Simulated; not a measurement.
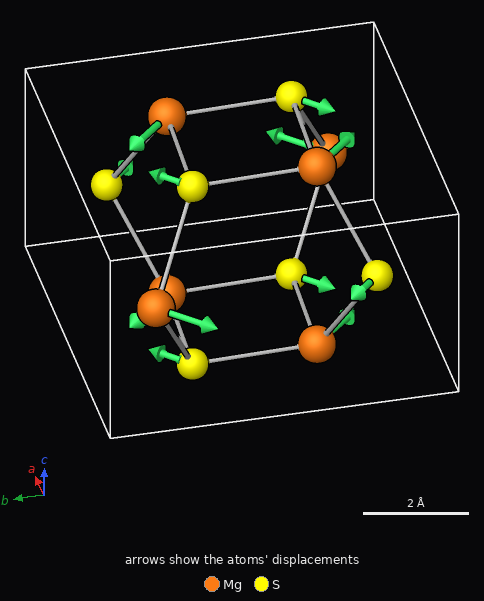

One vibrational mode of solid MgS (a generated structure) at the zone centre. The green arrows are the displacements of the atoms (eigenvector over the root of the mass), of arbitrary overall length and sign. Style: ball-and-stick. Shown: the cell of the calculation, from a free direction.

Level of theory: DFT PBE, scalar-relativistic, plane waves, PAW.

Input file:
```yaml
crystal:
  lattice:
    - [6.8773205027, 0.0, 0.0]
    - [0.0, 6.8773205027, 0.0]
    - [0.0, 0.0, 4.0798208312]
  atoms:
    - { symbol: Mg, position: [0.6732446447, 0.6732446447, 0.0] }
    - { symbol: Mg, position: [0.8267553553, 0.1732446447, 0.5] }
    - { symbol: Mg, position: [0.3267553553, 0.3267553553, 0.0] }
    - { symbol: Mg, position: [0.1732446447, 0.8267553553, 0.5] }
    - { symbol: S, position: [0.8122174204, 0.8122174204, 0.5] }
    - { symbol: S, position: [0.6877825796, 0.3122174204, 0.0] }
    - { symbol: S, position: [0.1877825796, 0.1877825796, 0.5] }
    - { symbol: S, position: [0.3122174204, 0.6877825796, 0.0] }
basis:
  ecutwfc: 420
kpoints:
  mp_grid: { grid: [4, 4, 6] }
hamiltonian:
  xc: pbe
scf:
  occupations: { method: fixed }
output:
  eigenvalues: true
phonons:
  method: dfpt
  dielectric: true
  rigid_motions: translations
  eigenvectors: true
  qmesh: [1, 1, 2]
  temperatures: { t_max: 1000, t_step: 100 }
  qpath:
    path:
      - [[0.0, 0.0, 0.0], [0.0, 0.5, 0.0], [0.5, 0.5, 0.0], [0.0, 0.0, 0.0], [0.0, 0.0, 0.5], [0.0, 0.5, 0.5], [0.5, 0.5, 0.5], [0.0, 0.0, 0.5]]
      - [[0.0, 0.5, 0.0], [0.0, 0.5, 0.5]]
      - [[0.5, 0.5, 0.0], [0.5, 0.5, 0.5]]
    npoints: 8
```

Command:
```bash
dft run input.yaml --threads 1 --pin off --max-ram 2560MiB --backend cpu --events-out ev --progress --plain --runs-dir out
```

Frequencies are those without the non-analytic (LO–TO) term.

Describe the mode and give its frequency.

This is the B₁g mode at 252 cm⁻¹, optical level 7 of 15, counted from below (close levels taken together), Raman-active by symmetry. Atoms of one kind move against one another, with no net shift of any sublattice; the kinetic energy is shared as Mg 62 %, S 38 %.

Timing: the PBE phonon run behind this took 4.5 min of wall time on one thread of AMD EPYC 9R14 (Zen 4), with a peak memory of 1.8 GiB. The host was shared, so the time is rough. The program was a development build.
